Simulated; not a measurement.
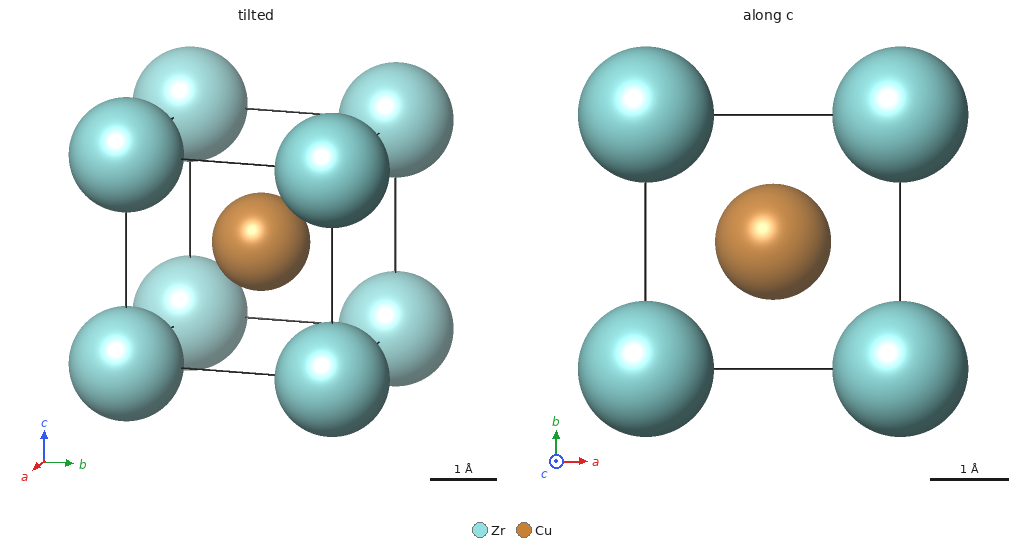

The crystal in a spheres-only representation, seen slightly off an axis and along the c axis. The conventional unit cell is outlined; an atom on or near a face, edge or corner is repeated at each equivalent position.

ZrCu, caesium chloride (CsCl, B2) type, space group Pm-3m (No. 221), a = 3.271 Å, b = 3.271 Å, c = 3.271 Å, α = 90.00°, β = 90.00°, γ = 90.00°. It goes back to a structure type filled with these elements by a generator (whether the compound takes this form wasn't checked). Earlier steps of the study, as a rule a relaxation of our own, may have changed the cell and positions, so they can lie some per cent off the listed ones. The program was used for an electronic-structure calculation on it.

This one geometry was computed with an electronic-structure code (DFT, plane waves, PAW) at five levels of theory: r2SCAN, PBEsol, PBE, LDA and PBE with spin-orbit coupling.

Question: Which level gives the highest pressure at this volume, and what does that say about its equilibrium volume?

Answer: Highest: PBE (0.0 GPa) and PBE with spin-orbit coupling (0.0 GPa), which points to the largest equilibrium volume. Lowest, with the smallest volume: LDA (-8.8 GPa). Levels within 0.5 GPa of each other can't be told apart.

Question: How does the band gap change with the level of theory?

Answer: All levels give a metal.

Question: Collect the results in a table.

Answer:
| level | cutoff (eV) | k-mesh of the run's cell | gap (eV) | pressure (GPa) |
| --- | --- | --- | --- | --- |
| r2SCAN | 500 | 10×10×10 | metal | -1.8 |
| PBEsol | 420 | 10×10×10 | metal | -5.1 |
| PBE | 420 | 10×10×10 | metal | 0.0 |
| LDA | 420 | 10×10×10 | metal | -8.8 |
| PBE with spin-orbit coupling | 420 | 10×10×10 | metal | 0.0 |

Gaps are taken on the k-mesh, the band path or extra points of each run.

Wall times with 2 atoms in the input: PBE single point, 1.1 s; LDA single point, 1.5 s; PBEsol single point, 1.5 s; r2SCAN single point, 3.4 s; PBE single point with spin-orbit coupling, 13 s. They ran on 2 threads of Arm Neoverse V1. Launch command: `dft run input.yaml --threads 2 --pin off --max-ram 2662MiB --backend cpu --events-out ev --progress --plain --runs-dir out`. This isn't a like-for-like benchmark. The hosts were shared, so the times are rough. The program was a development build.
